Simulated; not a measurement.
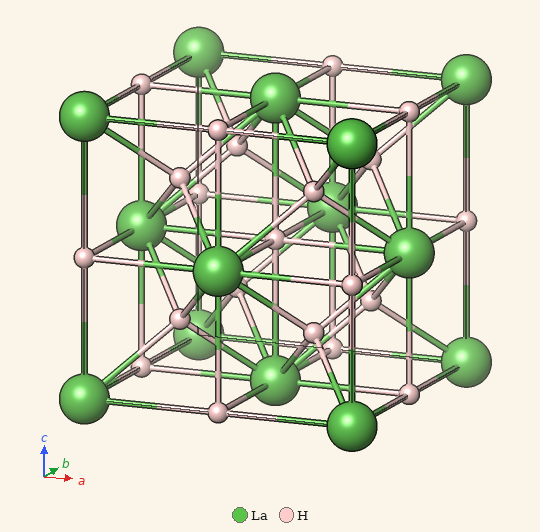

The image is a ball-and-stick drawing of a crystal, viewed slightly off an axis. The lines enclose the conventional unit cell; boundary atoms appear with their images.

LaH3, D0₃ (BiF₃ or Fe₃Al type), space group Fm-3m (No. 225), a = 5.571 Å, b = 5.571 Å, c = 5.571 Å, α = 90.00°, β = 90.00°, γ = 90.00°. The model was built from a structure type filled with these elements by a generator (whether the compound takes this form wasn't checked). Earlier steps of the study, as a rule a relaxation of our own, may have changed the cell and positions, so they can lie some per cent off the listed ones. It was the input of a calculation with the program.

This one geometry was computed with an electronic-structure code (DFT, plane waves, PAW) at five levels of theory: r2SCAN, PBE with spin-orbit coupling, PBE, LDA and PBEsol.

Which level gives the highest pressure at this volume, and what does that say about its equilibrium volume?

Answer. Highest: r2SCAN (0.0 GPa), PBE with spin-orbit coupling (-0.1 GPa) and PBE (-0.1 GPa), which points to the largest equilibrium volume. Lowest, with the smallest volume: LDA (-4.6 GPa). Levels within 0.5 GPa of each other can't be told apart.

How does the band gap change with the level of theory?

Answer. PBE with spin-orbit coupling: a metal; PBE: a metal; LDA: a metal; PBEsol: a metal; r2SCAN: a gap of 0.15 eV on the k-mesh.

Collect the results in a table.

Answer.
| level | cutoff (eV) | k-mesh of the run's cell | gap (eV) | pressure (GPa) |
| --- | --- | --- | --- | --- |
| r2SCAN | 500 | 10×10×10 | 0.15 | 0.0 |
| PBE with spin-orbit coupling | 420 | 10×10×10 | metal | -0.1 |
| PBE | 420 | 10×10×10 | metal | -0.1 |
| LDA | 420 | 10×10×10 | metal | -4.6 |
| PBEsol | 420 | 10×10×10 | metal | -3.0 |

Gaps are taken on the k-mesh or band path of each run.

Wall-clock times with 4 atoms in the input: PBE single point, 0.71 s; LDA single point, 0.98 s; PBEsol single point, 1 s; r2SCAN single point, 2 s; PBE single point with spin-orbit coupling, 6.1 s. They ran on 2 threads of Arm Neoverse V2. Launch command: `dft run input.yaml --threads 2 --pin off --max-ram 2662MiB --backend cpu --events-out ev --progress --plain --runs-dir out`. The times give a sense of scale, and aren't a controlled comparison. The hosts were shared with other jobs. The program was a development build.
